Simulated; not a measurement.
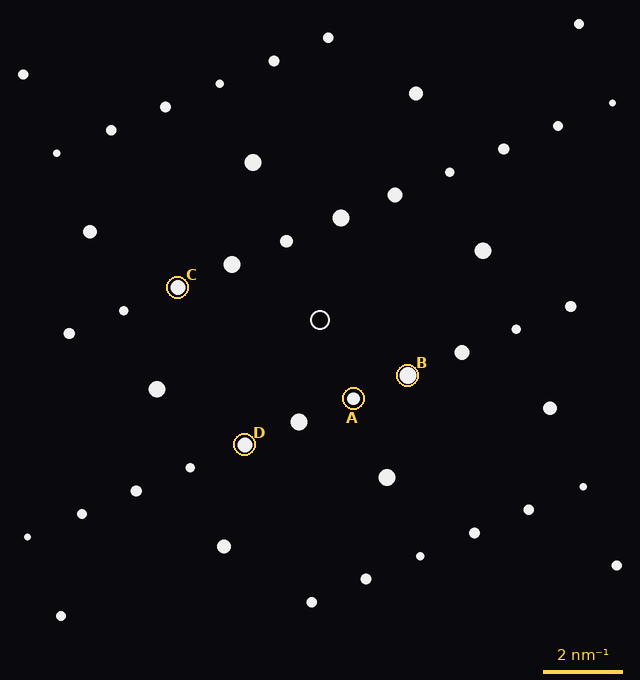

The pattern is a kinematic simulation for 100 kV electrons (no multiple scattering; isotropic B = 1 Å²). The zone axis points towards the electron source and the pattern is seen from the source side.

Crystal: Rb, space group P6/mmm (No. 191), a = 7.684 Å, c = 4.593 Å (hexagonal axes). Structure: coordinates from a relaxation with DFT, LDA (PW92), plane waves (420 eV) with PAW, scalar-relativistic; the starting structure was generated, so it need not be a known form of this composition.

```cif
data_structure
_symmetry_space_group_name_H-M 'P6/mmm'
_symmetry_Int_Tables_number 191
_cell_length_a 7.6841
_cell_length_b 7.6841
_cell_length_c 4.5926
_cell_angle_alpha 90.000
_cell_angle_beta 90.000
_cell_angle_gamma 120.000
_cell_volume 234.84
loop_
_atom_site_label
_atom_site_type_symbol
_atom_site_symmetry_multiplicity
_atom_site_Wyckoff_symbol
_atom_site_fract_x
_atom_site_fract_y
_atom_site_fract_z
_atom_site_occupancy
Rb1 Rb 1 a 0.00000 0.00000 0.00000 1
Rb2 Rb 2 d 0.33333 0.66667 0.50000 1
```

Spot A is indexed 0 0 -1 and spot B 0 1 -1.

Index the other marked spots.

C = A − 2B = 0 -2 1 (d = 2.694 Å). D = 3A − 2B = 0 -2 -1 (d = 2.694 Å).

Which zone axis is this?

The cross product of A and B is parallel to [100]; every spot obeys hu + kv + lw = 0.

What are the spacings of A and B and the angle between them?

d(A) = 4.593 Å, d(B) = 3.780 Å, and the angle is 34.6°.

The run behind this (3 atoms in its input) took 8.9 s (wall time) on 2 threads (processor not recorded). The program was a development build.
